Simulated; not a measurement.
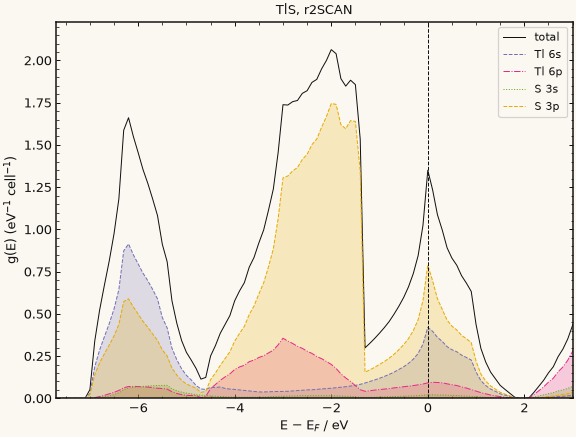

Density of states. Energies are counted from the Fermi level. The partial curves are projected on Löwdin-orthogonalised atomic shells.

System: TlS, space group Fm-3m (No. 225), 2 atoms in the cell.

Level of theory: DFT r2SCAN, scalar-relativistic, plane waves, PAW, no spin polarisation, 16×16×16 k mesh, 500 eV cutoff.

Question: Metal or insulator, and how many states lie at the Fermi level?

Answer: It is a metal. The density of states at the Fermi level is about 1.1 per eV and cell (mean within 0.25 eV), or 0.55 per atom.

Question: Which states dominate at the Fermi level?

Answer: By projected weight, the states within 0.3 eV of the Fermi level are S 3p (55 %) and Tl 6s (30 %).

The structure is an invented one, so it need not be a known or stable phase. Spin-orbit coupling is left out, which matters for Tl.

Run time: the r2SCAN single point behind this (2 atoms in its input) took 28 s of wall time on one thread of Intel Xeon Platinum 8559C (Emerald Rapids), with a peak memory of 0.65 GiB. The host was shared, so the time is rough. The program was a development build.
